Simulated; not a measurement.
Input of the run:

```
crystal:
  lattice:
    - [3.1831494095, 0.0, 0.0]
    - [-1.5915747048, 2.7566882526, 0.0]
    - [0.0, 0.0, 5.1836254585]
  atoms:
    - { symbol: Ga, position: [0.3333333333, 0.6666666667, -0.0008868077] }
    - { symbol: Ga, position: [0.6666666667, 0.3333333333, 0.4991131923] }
    - { symbol: "N", position: [0.3333333333, 0.6666666667, 0.3758868077] }
    - { symbol: "N", position: [0.6666666667, 0.3333333333, 0.8758868077] }
kpoints:
  mp_grid: { grid: [12, 12, 6] }
  band_path:
    path:
      - [[0.0, 0.0, 0.0], [0.5, 0.0, 0.0], [0.333333333333, 0.333333333333, 0.0], [0.0, 0.0, 0.0], [0.0, 0.0, 0.5], [0.5, 0.0, 0.5], [0.333333333333, 0.333333333333, 0.5], [0.0, 0.0, 0.5]]
      - [[0.5, 0.0, 0.5], [0.5, 0.0, 0.0]]
      - [[0.333333333333, 0.333333333333, 0.5], [0.333333333333, 0.333333333333, 0.0]]
    npoints: 10
hamiltonian:
  xc: pbe
scf:
  occupations: { method: fermi_dirac, width: 0.02 }
  n_extra_bands: 5
output:
  forces: true
  stress: true
  eigenvalues: true
```

Predict the main features of the band structure and density of states. The path is Γ–M–K–Γ–A–L–H–A|L–M|H–K.

A semiconductor. The gap along this path is 1.93 eV and direct: both edges lie at Γ. Two bands meet at the valence-band top at Γ: it is doubly degenerate (spin aside). The next level lies only 0.04 eV lower. The top valence band spans 2.8 eV and the lowest conduction band 4.7 eV. The direct gaps are 6.08 eV at M, 7.92 eV at H and 7.91 eV at K.

The cell is at 6 GPa in this functional.

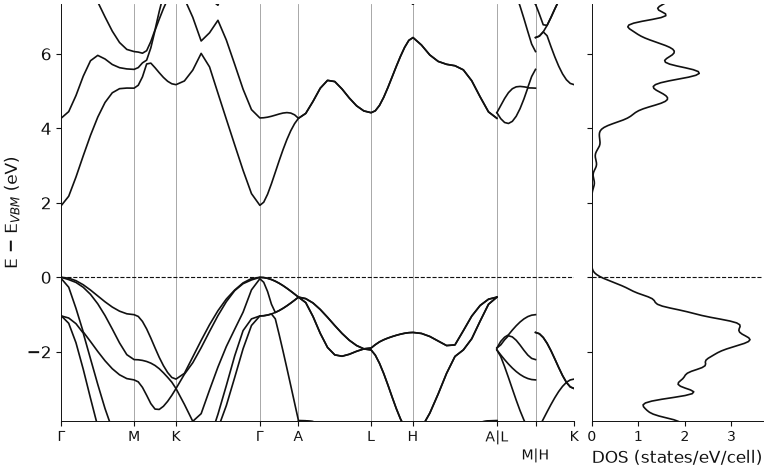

Band structure and density of states. Energies are counted from the top of the valence band. The curve is built from the levels of the k mesh with Gaussians 0.3 eV wide, which also blur the band edges.

Figure made from data computed with an electronic-structure code.

Cost: the PBE band structure behind this (4 atoms in its input) took 9.3 s of wall time on 2 threads (processor not recorded). The program was a development build.
